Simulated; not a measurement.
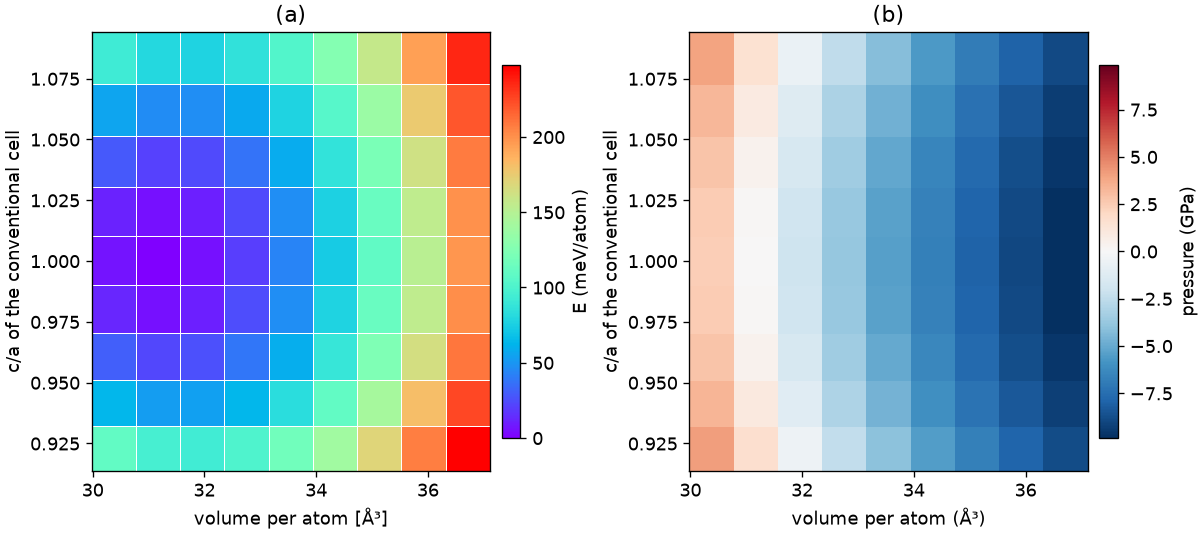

ThSb (Fm-3m, No. 225; 2 atoms in the cell). The energy is mapped over volume and the cell's shape. Coordinates scanned: (1) volume per atom; (2) c/a of the conventional cell. Nothing is relaxed (symmetry fixes all fractional coordinates). The scan uses a 9 × 9 grid. Points are written as (first, second). Energies: meV/atom, counted from the lowest grid point. All numbers below come from DFT PBEsol, scalar-relativistic, plane waves, PAW. Settings: cutoff 420 eV, k-mesh 14×14×14, gaussian smearing 0.15 eV, no spin polarisation.

Panel (a) is the energy; panel (b) is the computed pressure, in GPa.

The picture shows one coloured cell a grid point.

How does the pressure vary over the map, and what is it at the lowest grid point?

It runs from −9.9 GPa at (36.71 Å³, 1.000) to 4.1 GPa at (30.38 Å³, 0.923). At the lowest grid point, (31.17 Å³, 1.000), it is 0.0 GPa. The pressure is minus the slope of the energy with volume, so it vanishes at the true minimum, which need not be a grid point.

Cost: the run behind this (2 atoms in its input) took 12 min on 2 threads of Arm Neoverse V1. Command: `dft run input.yaml --threads 2 --pin off --max-ram 5120MiB --backend cpu --events-out ev --progress --plain --runs-dir out`. The host was shared, and the program was a development build.
